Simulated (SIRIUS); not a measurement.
**A series of single points on TiSe**

System: TiSe (Pm-3m, 2 atoms in the cell).
Method: Kohn-Sham DFT of a periodic cell, PBE, dojo-sr-pbe-0.4.1-standard, no spin polarisation (SIRIUS 7.10.0).

The 7 runs differ only in the geometry, by an even scaling of the cell at fixed fractional positions. The structure was built on a prototype by a generator; it need not be a known phase.

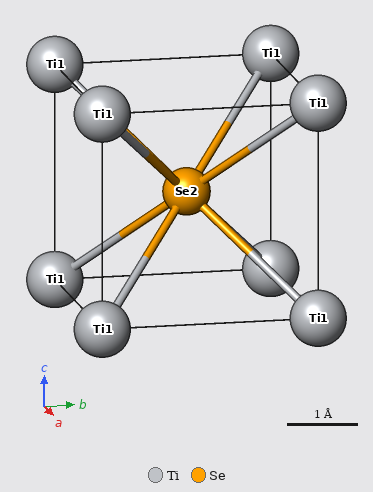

Figure 1. The structure of run 4 (ball-and-stick view of the cell of the calculation, seen slightly off an axis; atoms are numbered from 1 in the order of the input). An atom can appear more than once, as a periodic image.

## Input of run 4
```
{
  "control": {
    "processing_unit": "cpu",
    "verbosity": 2,
    "num_bands_to_print": 22,
    "print_forces": true,
    "print_stress": true
  },
  "parameters": {
    "electronic_structure_method": "pseudopotential",
    "xc_functionals": ["XC_GGA_X_PBE", "XC_GGA_C_PBE"],
    "gk_cutoff": 9.3,
    "pw_cutoff": 18.6,
    "ngridk": [8, 8, 8],
    "shiftk": [0, 0, 0],
    "smearing": "fermi_dirac",
    "smearing_width": 0.0018374661,
    "num_bands": 22,
    "num_mag_dims": 0,
    "num_dft_iter": 100,
    "energy_tol": 1e-08,
    "density_tol": 1e-06
  },
  "iterative_solver": {
    "type": "davidson",
    "min_tolerance": 1e-09,
    "tolerance_scale": [0.1, 0.25]
  },
  "mixer": {
    "type": "anderson",
    "beta": 0.7,
    "max_history": 8
  },
  "settings": {
    "tol_ne": 1e-10,
    "pseudo_grid_cutoff": 6.5
  },
  "unit_cell": {
    "lattice_vectors": [
      [1.0, 0.0, 0.0],
      [0.0, 1.0, 0.0],
      [0.0, 0.0, 1.0]
    ],
    "lattice_vectors_scale": 6.0539077156,
    "atom_coordinate_units": "lattice",
    "atom_types": ["Ti", "Se"],
    "atom_files": {
      "Ti": "Ti.json",
      "Se": "Se.json"
    },
    "atoms": {
      "Ti": [
        [0.0, 0.0, 0.0]
      ],
      "Se": [
        [0.5, 0.5, 0.5]
      ]
    }
  }
}
```

Command:
```bash
upf_to_json Ti.upf
upf_to_json Se.upf
OMP_NUM_THREADS=1 sirius.scf --input=sirius.json --output=out.json --task=0
```

Lattice vectors (Å) and fractional positions of run 4:
```
   3.203590    0.000000    0.000000
   0.000000    3.203590    0.000000
   0.000000    0.000000    3.203590
Ti  0.000000  0.000000  0.000000
Se  0.500000  0.500000  0.500000
```

Run 3 has the same physical settings and fractional positions; its lattice vectors (Å) are:
```
   3.182089    0.000000    0.000000
   0.000000    3.182089    0.000000
   0.000000    0.000000    3.182089
```

## Results, with one run withheld

| run | volume per atom (Å³) | free energy per atom, from the lowest run given (meV) | pressure (GPa) |
| --- | --- | --- | --- |
| 1 | 15.453 | 23.50 | 8.14 |
| 2 | 15.782 | 9.96 | 5.10 |
| 3 | 16.110 | ? | ? |
| 4 | 16.439 | 0.00 | −0.08 |
| 5 | 16.768 | 2.45 | −2.28 |
| 6 | 17.097 | 9.20 | −4.27 |
| 7 | 17.426 | 19.82 | −6.06 |

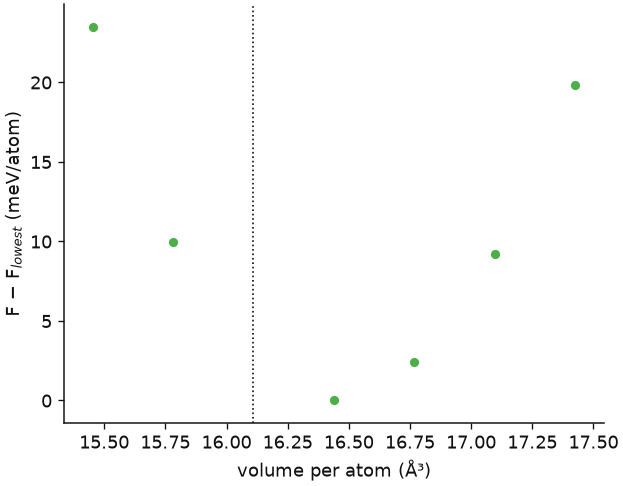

Figure 2. Free energy per atom of the runs given; the dotted line marks run 3.

Fit the runs given and predict run 3.

A cubic polynomial in V^(−2/3) (the Birch–Murnaghan form), fitted to the 6 runs given, misses them by under 0.01 meV per atom. With x = V^(−2/3) − 0.15448 Å⁻², it reads F = 0.037319 − 284.82 x + 5.6108e+05 x² + 4.9248e+05 x³ (meV per atom). At run 3 it gives 2.34 meV per atom, and the run itself gives 2.32. The slope of the fit gives a pressure −dF/dV of 2.39 GPa there, and the run prints 2.37 GPa. The fit has its minimum at 16.429 Å³ per atom, where V d²F/dV² gives 117 GPa: the bulk modulus at this level, since symmetry fixes the shape and the positions.

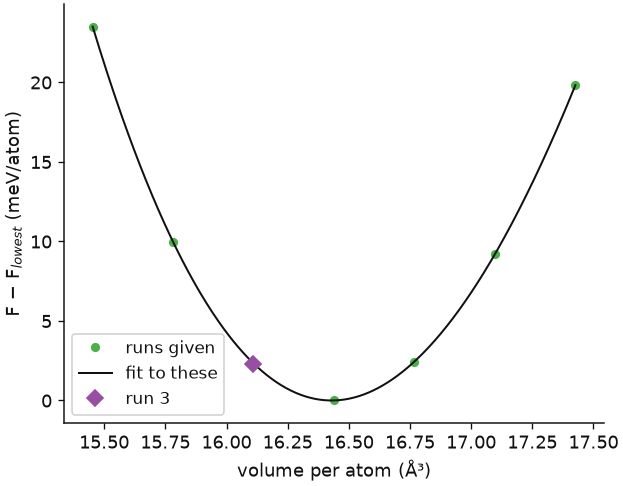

Figure 3. The fit and the withheld run.

## Some lines of the output (run 3)
```
[...]
[find] Efermi                         :       0.59217729
[find] Total energy                   :    -180.65372687 (Ha),    -361.30745374 (Ry)
[find] Free energy (E-TS)             :    -180.65396846 (Ha),    -361.30793692 (Ry)
[find] Efermi                         :       0.59222324
[find] Total energy                   :    -180.65372736 (Ha),    -361.30745471 (Ry)
[find] Free energy (E-TS)             :    -180.65396870 (Ha),    -361.30793740 (Ry)
[find] Efermi                         :       0.59229125
[find] Total energy                   :    -180.65372734 (Ha),    -361.30745467 (Ry)
[find] Free energy (E-TS)             :    -180.65396872 (Ha),    -361.30793744 (Ry)
[find] Efermi                         :       0.59228183
[find] Total energy                   :    -180.65372735 (Ha),    -361.30745469 (Ry)
[find] Efermi                         :       0.59228531
[find] Total energy                   :    -180.65372734 (Ha),    -361.30745469 (Ry)
[find] Efermi                         :       0.59228497
```

Timing: 7 timed runs behind this (PBE single point; inputs of 2 atoms) took 76 to 83 s of wall time each (median 80 s), on one thread of Arm Neoverse N1. The hosts were shared with other jobs, which can slow a run.
